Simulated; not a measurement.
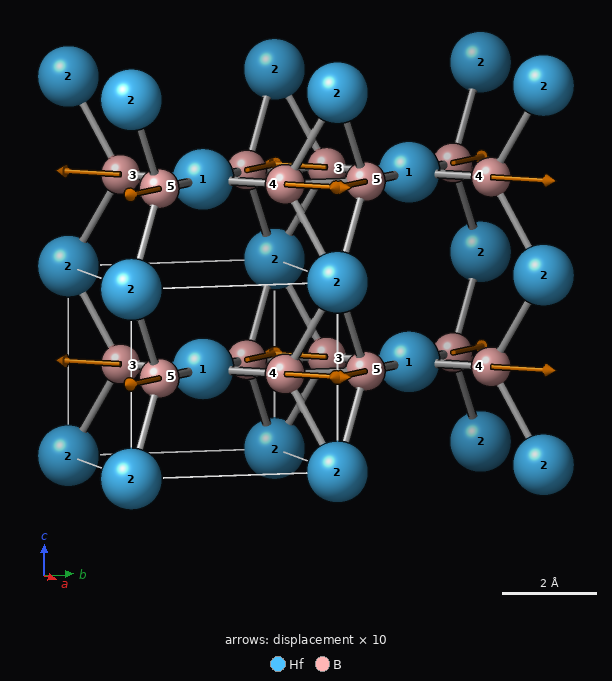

A relaxation of crystalline HfB2 (a generated structure, set up in P4/mmm) (coarse preliminary run). The starting structure is drawn; orange arrows show the displacements (the part carried along by the change of the cell is left out), magnified 10 times.

A ball-and-stick model of the cell of the calculation, repeated 1 × 2 × 2 with one cell outlined, seen slightly off an axis.

The calculation used DFT PBE, scalar-relativistic, plane waves, PAW.

Input file:
```yaml
crystal:
  lattice:
    - [4.58601882, 0.0, 0.0]
    - [0.0, 4.58601882, 0.0]
    - [0.0, 0.0, 4.06189839]
  atoms:
    - { symbol: Hf, position: [0.5, 0.5, 0.5] }
    - { symbol: Hf, position: [0.0, 0.0, 0.0] }
    - { symbol: B, position: [0.19421659, 0.19421659, 0.5] }
    - { symbol: B, position: [0.80578341, 0.80578341, 0.5] }
    - { symbol: B, position: [0.80578341, 0.19421659, 0.5] }
    - { symbol: B, position: [0.19421659, 0.80578341, 0.5] }
basis:
  ecutwfc: 420
kpoints:
  mp_grid: { grid: [4, 4, 4] }
hamiltonian:
  xc: pbe
scf:
  occupations: { method: gaussian, width: 0.1 }
  lower_state_search: "off"
output:
  forces: true
  stress: true
  eigenvalues: true
relax:
  adjacent_minimum: "off"
  f_tol: 0.04
  max_steps: 70
  cell: { stress_tol: 0.4 }
```

Launched with:
```bash
dft run input.yaml --threads 1 --pin off --max-ram 2560MiB --backend cpu --events-out ev --progress --plain --runs-dir out
```

Atoms of which element are displaced furthest, and by how much?

Answer. Boron: up to 0.16 Å, against 0.00 Å for hafnium.

Describe the change and its energy.

Answer. The largest moves relative to the cell, 0.16 Å, are those of B3, B4, B5 and B6. B3 goes along [−1 −1 0]. Hf stays in place. The volume changes by +19.5 %, with a = b 4.586 → 4.973 Å (+8.4 %), c 4.062 → 4.126 Å (+1.6 %). Some distances before and after: Hf1–B3 1.983 → 2.311 Å, B3–B5 1.781 → 1.706 Å. Among the angles between lasting bonds that change: Hf2–B3–Hf2 116.4° → 119.4°. The space group stays P4/mmm (No. 123). After 4 accepted moves (6 points after the start) the energy has fallen by 415 meV per atom. The largest force component goes from 3.6 to 0.0015 eV/Å. The pressure goes from 18.13 to 0.04 GPa. At 2 points the geometry stayed and the basis and grid were re-selected for the new cell (energy shift of 4.6 meV per atom at most each time). The run took 31 s on 1 thread of Arm Neoverse V1 (shared host), peak memory 0.39 GiB.

Limits of the set-up: the k-point mesh may be coarse for a cell with partly filled bands.
